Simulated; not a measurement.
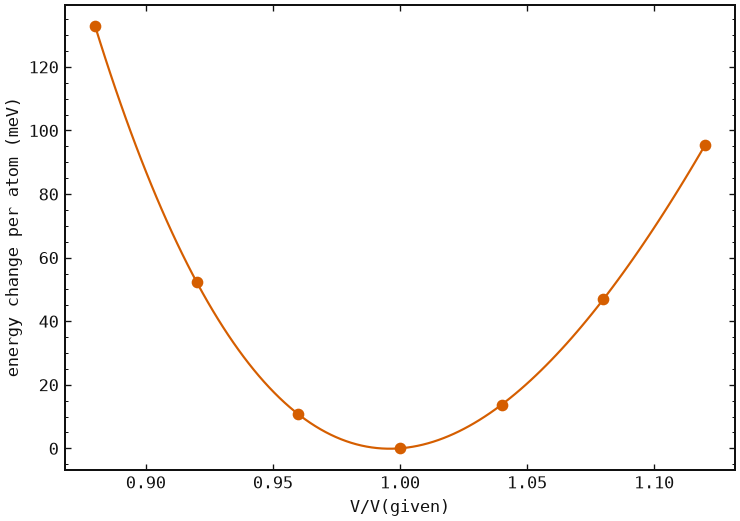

The picture above shows the energy change per atom against V/V(given).

How it was computed, with an electronic-structure code: plane-wave DFT, scalar-relativistic PAW made under PBE with cores redone for the functional, no dispersion; the given relaxed cell is scaled uniformly, energy at zero smearing counts from the unscaled cell, pressure at the given Fermi-Dirac smearing is positive in compression. Level: RPBE, no spin polarisation.

For which of these solids was it computed?
A. Ni, Pm-3m (No. 221), 13.0 Å³/atom
B. Li, P6_3/mmc (No. 194), 21.1 Å³/atom
C. Co, P6_3/mmc (No. 194), 10.6 Å³/atom

Answer. C, Co: energy change per atom from 0 meV to 133 meV, V0 10.58 Å³/atom, B0 234 GPa. The others give: Li, energy change per atom from 0.00 meV to 15.02 meV, V0 21.06 Å³/atom, B0 13.2 GPa; Ni, energy change per atom from 0.00 meV to 91.34 meV, V0 12.95 Å³/atom, B0 132 GPa.

For Co, limits of the calculation: held non-magnetic: a magnetic state may lie lower.

For Ni, limits of the calculation: held non-magnetic: a magnetic state may lie lower.

Timing: 21 timed runs behind this (RPBE equation of state) needed 0.71 to 4.1 s of wall time each (median 2.4 s), on 2 to 4 threads (processor not recorded). The program was a development build.
